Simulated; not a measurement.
System: NiAs-type NaI, space group P6_3/mmc (No. 194), 4 atoms in the cell, relaxed with r2SCAN; a = 4.505 Å, c = 7.676 Å (hexagonal axes). Starting point: PBE, built-in PAW set, no spin polarisation, no spin-orbit coupling, 6×6×2 k mesh, 420 eV cutoff, fixed occupations. Many-body step: G0W0 with empty bands 402, screening cutoff 120 eV and frequency treatment contour deformation.

In PBE the smallest gap over these k points is 3.57 eV, with direct gaps of 3.57 eV at Γ, 4.97 eV at A and 5.46 eV at L.

**What does G0W0 give?**

Over the k points that were corrected, the smallest gap goes from 3.57 eV in PBE (direct at Γ) to 5.51 eV in G0W0 (direct at Γ), a change of +1.94 eV (+55 %). Counted from the valence top, the lowest empty level moves by +1.94 eV at Γ, +1.99 eV at A and +1.99 eV at L; over the 12 points that were corrected the shifts run from +1.93 to +2.07 eV: a spread of 0.14 eV on a mean of 2.00 eV, so one scissor shift describes this level well. Only two empty levels a point were corrected, so a higher one could drop under them. The top filled level also moves against the valence top, by −0.11 eV at K. The quasiparticle weight (renormalisation factor) lies between 0.79 and 0.83 for the top filled and first empty levels.

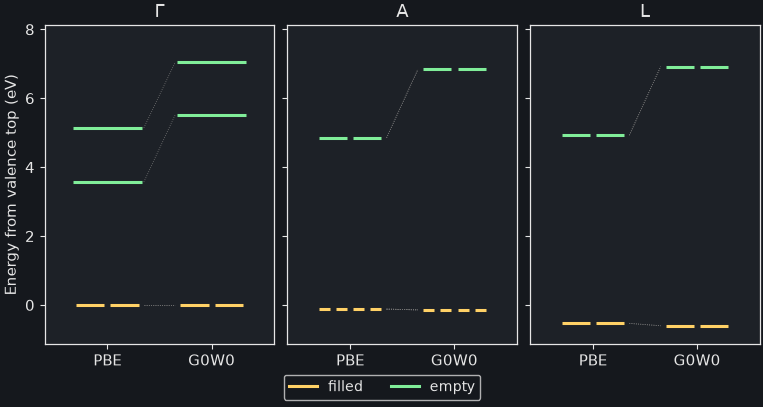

Levels at Γ, A and L in PBE and in G0W0, each set counted from its own valence top. Degenerate partners of corrected states are drawn at the same energy.

| k point | PBE direct gap (eV) | G0W0 direct gap (eV) |
| --- | --- | --- |
| Γ | 3.57 | 5.51 |
| A | 4.97 | 6.98 |
| L | 5.46 | 7.52 |

Spin-orbit coupling is left out, which matters for I. The k mesh is thin for GW. The usual form of NaI is rocksalt. Bands, cutoffs and mesh are finite, so these values aren't at the basis limit.

Run time: the run behind this (4 atoms in its input) took 14 min of wall time on 2 threads of Intel Xeon at 2.5 GHz (Skylake/Cascade Lake), with a peak memory of 1.1 GiB. Command: `dft run input.yaml --threads 2 --pin off --max-ram 2211MiB --backend cpu --events-out ev --progress --plain --runs-dir out`. The host was shared with other jobs. The program was a development build.
